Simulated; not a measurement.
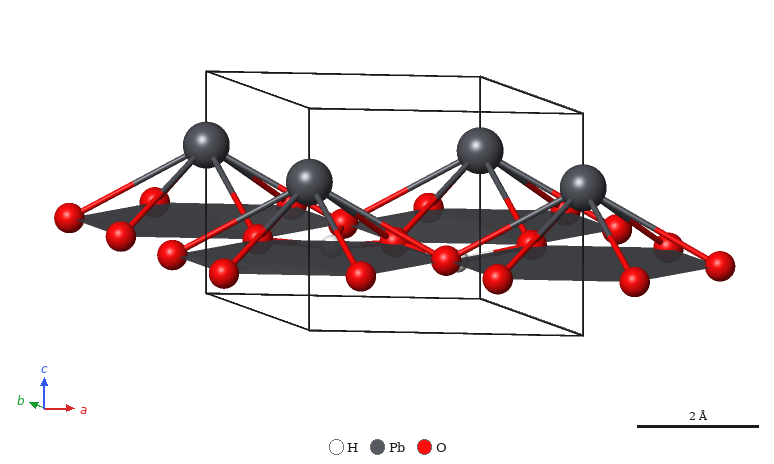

Drawn in the polyhedral manner and seen slightly off an axis. The wireframe shows the conventional unit cell. Some neighbours outside the box are added. Cell: a = 4.58 Å, b = 4.58 Å, c = 3.72 Å, α = 90.00°, β = 90.00°, γ = 120.00°.

Its origin is a structure type filled with these elements by a generator (whether the compound takes this form wasn't checked). Earlier steps of the study may have refined or changed the cell and positions. It went into a calculation with the program.

Question: Summary of the structure:

Answer: The structure is one of H2PbO3. Space group P6mm (No. 183), lattice primitive hexagonal. The cell holds 6 atoms (2 H, 1 Pb, 3 O), Z = 1. H is coordinated by three O in a trigonal planar arrangement at about 1.3 Å. Each Pb has six O at about 2.6 Å. O is coordinated by two H and two Pb (about 1.3 Å to H, 2.6 Å to Pb). The contacts within bonding distance build H2PbO3 layers parallel to (001).

The calculation: DFT PBE, scalar-relativistic, plane waves, PAW, with a 420 eV plane-wave basis, k-points on a 12×12×10 grid, Gaussian smearing of 0.1 eV, no spin polarisation.

Question: What does the calculation say: metal or gapped?

Answer: No gap: in this calculation bands cross the Fermi level.

Question: Predict the Bader charges.

Answer: H +0.58 e; Pb +1.40 e; O -0.86 e.

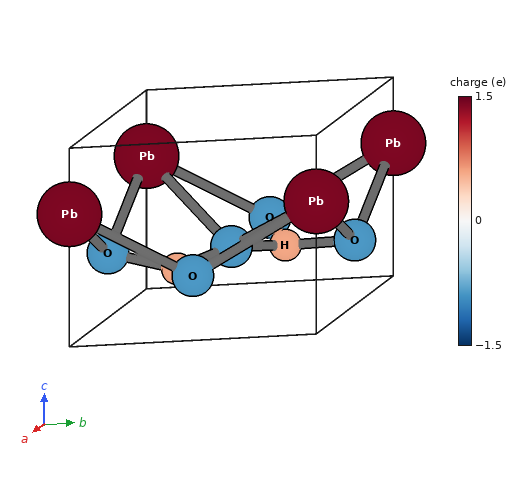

The atoms coloured by those charges. The run's cell of 6 atoms is drawn.

Question: Is this an equilibrium geometry for the method given?

Answer: Yes. All forces vanish to within 0.01 eV/Å. The pressure is 0.0 GPa, close to zero.

Time and hardware: the PBE single point behind this (6 atoms in its input) took 1.9 min on one thread of Arm Neoverse V1, with a peak memory of 0.51 GiB. Launch command: `dft run input.yaml --threads 1 --pin off --max-ram 2048MiB --backend cpu --events-out ev --progress --plain --runs-dir out`. The host was shared, and the program was a development build.
